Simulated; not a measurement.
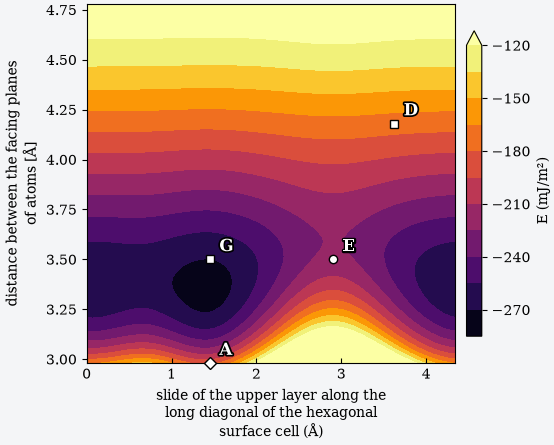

A bilayer of two BN sheets of the honeycomb type, the upper one turned by 180 degrees about the normal (4 atoms in the cell). The upper layer of a bilayer is slid along a line and lifted, both layers rigid. Coordinates scanned: (1) slide of the upper layer along the long diagonal of the hexagonal surface cell, from B3 above B1; (2) distance between the facing planes of atoms. The grid has 6 × 6 points. Points are written as (first, second). Energies are in mJ/m², from the two layers apart. These are results of an electronic-structure code, DFT PBE+D3(BJ), scalar-relativistic, plane waves, PAW, not measurements. Settings: cutoff 420 eV, k-mesh 12×12×1, gaussian smearing 0.05 eV, no spin polarisation.

In the figure: filled contours, one colour for all values above the top of the scale, lettered points. Between grid points the surface is interpolated.

Is A the lowest point of the computed grid?

Answer. No. A lies 87 mJ/m² above the lowest grid point, which is at (1.45 Å, 3.25 Å).

What kind of point is each of D, E: minimum, saddle, maximum or slope?

Answer. D: on a slope; E: saddle point. (In these two coordinates alone; a stationary point may lie a little off the grid point.)

PAW datasets: the set soft_1.

Time and hardware: the run behind this (4 atoms in its input) took 3.7 min on one thread of Arm Neoverse V1. Launch command: `dft run input.yaml --threads 1 --pin off --max-ram 3072MiB --backend cpu --events-out ev --progress --plain --runs-dir out`. The host was shared, so the time is rough. The program was a development build.
